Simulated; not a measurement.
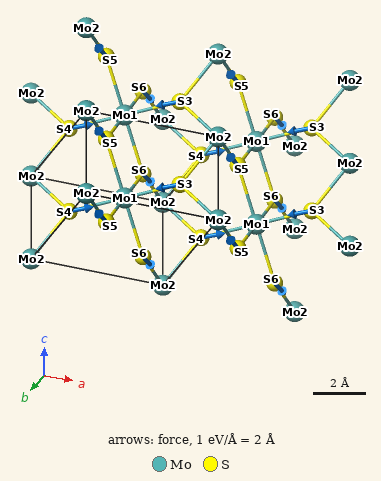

Starting geometry of a crystal of MoS₂ (built on the MgF2-58 type type) with the computed forces as blue arrows. A ball-and-stick model of the cell of the calculation, repeated 2 × 1 × 2 with one cell outlined, seen from a free direction.

All numbers below come from DFT, PBEsol, plane waves, PAW. Settings: plane-wave cutoff 420 eV; k-point mesh 4 × 4 × 6; occupations fermi dirac; smearing width 0.03 eV; no spin polarisation; cell and atoms relaxed; force threshold 0.01 eV/Å; at most 120 steps.

Is this structure relaxed? If not, where do the atoms go?

It isn't relaxed: the largest force vector, on S atoms, is 0.52 eV/Å. The final displacements follow the starting forces only in part (cosine between the two patterns 0.34). Over 10 accepted moves (13 points after the start) the energy falls by 1.554 eV per cell of the calculation. The largest force component goes from 0.37 to 0.0002 eV/Å. Pressure: −4.43 GPa at the start and 0.00 GPa at the end. The line search rejected the trial step at point 6 of the run, counted from 0. The SCF was repeated twice at an unchanged geometry on a basis and grid sized afresh for the cell, which shifted the energy by 1.2 meV per cell of the calculation at most. The largest moves relative to the cell, 0.58 Å, are those of S3, S4, S5 and S6. S6 goes along [2 −1 0]. Mo stays in place. The drawn cell changes as follows: a 5.514 → 5.166 Å (−6.3 %), b 5.622 → 5.948 Å (+5.8 %), c 3.672 → 3.101 Å (−15.5 %); the volume changes by −16.3 %. Some distances before and after: S3–S4 3.745 → 2.503 Å, Mo1–S3 2.393 → 2.365 Å, Mo1–S5 2.406 → 2.390 Å. Bond angles that change, for instance: Mo2–S3–Mo2 99.5° → 80.9°, S5–Mo1–S6 80.5° → 99.1°, S5–Mo1–S5 99.5° → 80.9°. The space group stays Pnnm (No. 58). The run took 47 s on 2 threads of AMD EPYC 7R13 Processor (Zen 3), on a shared host, peak memory 0.47 GiB.
